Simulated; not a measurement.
Here is a crystal structure:

```
CELL_PARAMETERS angstrom
7.54403 0.00000 0.00000
-3.77201 6.53332 0.00000
0.00000 0.00000 2.88282
ATOMIC_POSITIONS crystal
Si 0.76600 0.17230 0.25000
Si 0.59370 0.76600 0.75000
Si 0.82770 0.59370 0.25000
Si 0.23400 0.82770 0.75000
Si 0.40630 0.23400 0.25000
Si 0.17230 0.40630 0.75000
N 0.02814 0.32936 0.25000
N 0.69878 0.02814 0.75000
N 0.67064 0.69878 0.25000
N 0.97186 0.67064 0.75000
N 0.30122 0.97186 0.25000
N 0.32936 0.30122 0.75000
N 0.33333 0.66667 0.75000
N 0.66667 0.33333 0.25000
```

Describe what this structure looks like.

Answer. Its composition is Si$_{3}$N$_{4}$. It belongs to space group P6_3/m (No. 176) and has a primitive hexagonal lattice. Atoms per cell: 14 (6 Si, 8 N). The coordination shell of Si holds four N in a tetrahedral arrangement at 1.72 Å. N is linked to three Si in a distorted trigonal planar arrangement at 1.72 Å. The bonds build a three-dimensional framework.

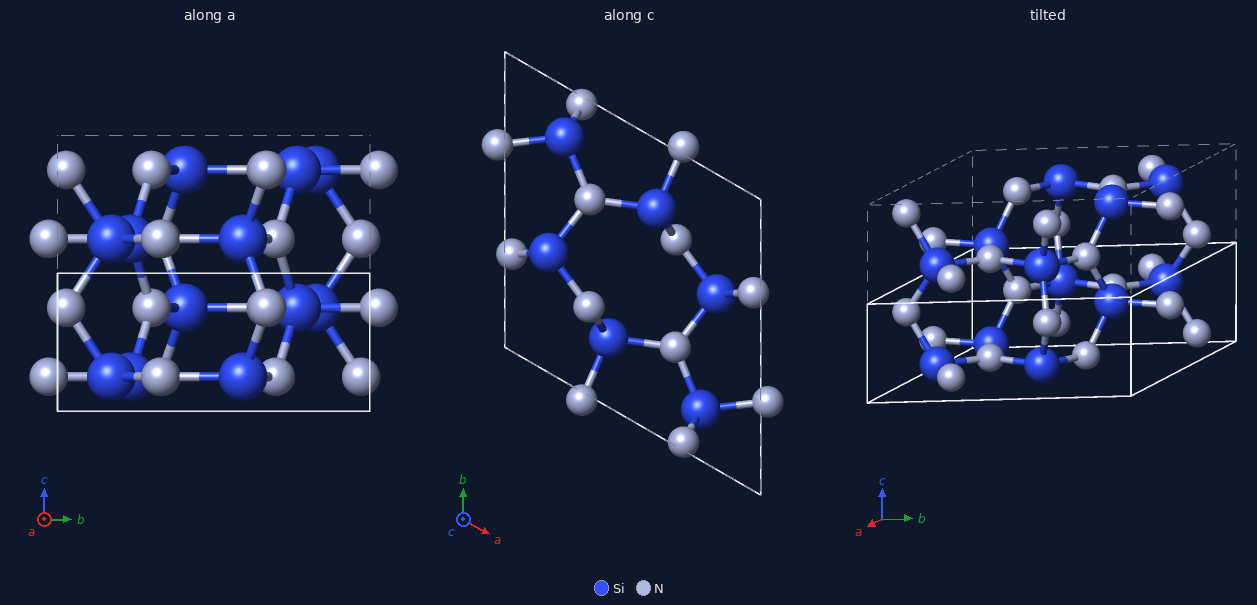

This ball-and-stick model is shown along the a axis, along the c axis and slightly off an axis. Solid lines give the conventional unit cell, repeated here 1×1×2 times.

The starting point was a structure as deposited in the Crystallography Open Database. The cell was then strained or its atoms displaced on purpose. The atoms were relaxed in a fixed cell with DFT, PBE, plane-wave PAW, scalar-relativistic.

At this level of theory the cell isn't at rest (compressed, at 12 GPa), so its distances can differ from those at equilibrium, the more so the softer the solid.

Cost: the run behind this (14 atoms in its input) took 18 s of wall time on one thread of AMD EPYC 9R45 (Zen 5). Launch command: `dft run input.yaml --threads 1 --pin off --max-ram 3072MiB --backend cpu --events-out ev --progress --plain --runs-dir out`. The host was shared with other jobs. The program was a development build.
